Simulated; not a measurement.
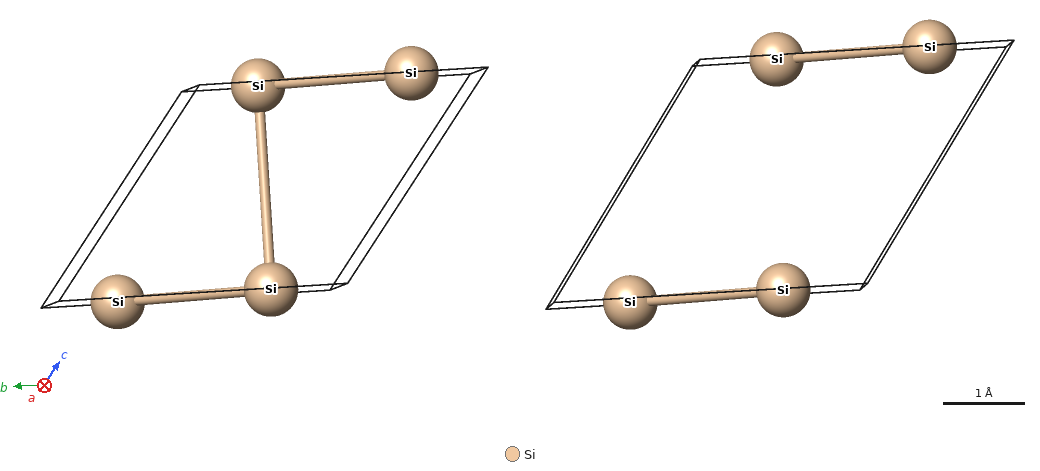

Two geometries of solid Si (a generated structure, set up in I4/mmm) (coarse preliminary run), drawn at one scale. One is the start of a relaxation, the other its converged end. Style: ball-and-stick. Shown: the cell of the calculation, from a free direction.

These are results of DFT PBE, scalar-relativistic, plane waves, PAW, not measurements. Set-up: plane-wave cutoff 420 eV; k-point mesh 6 × 6 × 6; occupations gaussian; smearing width 0.1 eV; no spin polarisation; cell and atoms relaxed; force threshold 0.04 eV/Å; at most 70 steps.

**Which geometry has the lower energy?**

The left one is the relaxed one. After 4 accepted moves (5 points after the start) the energy has fallen by 0.708 eV per cell of the calculation. Largest force component: 0.39 eV/Å at the start, 0.0016 eV/Å at the end. Pressure: −14.27 GPa at the start and −0.15 GPa at the end. At 1 point the geometry stayed and the basis and grid were re-selected for the new cell (energy shift of 0.3 meV per cell of the calculation at most each time). The largest moves relative to the cell, 0.063 Å, are those of Si atoms. The volume changes by −25.3 %, with a = b = c 3.912 → 3.590 Å (−8.2 %), α 117.8° → 120.2°, β 117.8° → 120.2°, γ 93.9° → 89.7°. Among the contacts that change: Si–Si 2.861 → 2.531 Å, Si–Si 2.804 → 2.547 Å, Si–Si 2.539 → 2.546 Å. Within 0.06 Å the space group is I4/mmm at the start and Pm-3m at the end; at a tighter tolerance it can be lower. Cost: 9 s on 1 thread of Arm Neoverse N1, on a shared host, peak memory 0.28 GiB.
